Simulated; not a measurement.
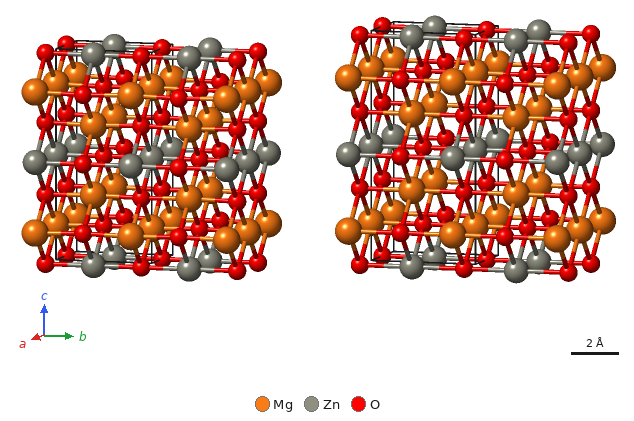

Two geometries of crystalline Mg₂ZnO₃ (a generated structure, set up in Immm) (coarse preliminary run), drawn at one scale. One is the start of a relaxation, the other its converged end. A ball-and-stick model of the conventional cell (2 times the calculation's cell), repeated 2 × 2 × 1 with one cell outlined, seen slightly off an axis. Lengths and directions refer to the drawn axes.

Theory: DFT PBE, scalar-relativistic, plane waves, PAW. Settings: plane-wave cutoff 420 eV; k-point mesh 6 × 6 × 6; occupations gaussian; smearing width 0.1 eV; no spin polarisation; cell and atoms relaxed; force threshold 0.04 eV/Å; at most 70 steps.

### Which one is relaxed?

The left one is the relaxed one. The largest moves relative to the cell, 0.040 Å, are those of O atoms. By element the largest moves are O 0.040 Å, Mg 0.010 Å. Zn stays in place. The drawn cell changes as follows: a 3.294 → 3.029 Å (−8.0 %), b 4.659 → 4.279 Å (−8.2 %), c 9.883 → 9.074 Å (−8.2 %); the volume changes by −22.5 %. Some distances before and after: Mg–O 2.329 → 2.119 Å, O–Zn 2.329 → 2.139 Å, Mg–O 2.329 → 2.140 Å, O–Zn 2.329 → 2.168 Å. Bond angles that change, for instance: Mg–O–Mg 180.0° → 177.4°, O–Mg–O 180.0° → 177.4°. The space group stays Immm (No. 71). Over 5 accepted moves (7 points after the start) the energy falls by 1.528 eV per cell of the calculation. Largest force component: 0.22 eV/Å at the start, 0.0056 eV/Å at the end. The pressure goes from −22.85 to 0.01 GPa. At 2 points the geometry stayed and the basis and grid were re-selected for the new cell (energy shift of 19.8 meV per cell of the calculation at most each time).

Timing: the PBE cell relaxation behind this (6 atoms in its input) took 23 s of wall time on one thread of Intel Xeon 6975P-C (Granite Rapids), with a peak memory of 0.45 GiB. Launch command: `dft run input.yaml --threads 1 --pin off --max-ram 2560MiB --backend cpu --events-out ev --progress --plain --runs-dir out`. The host was shared with other jobs. The program was a development build.
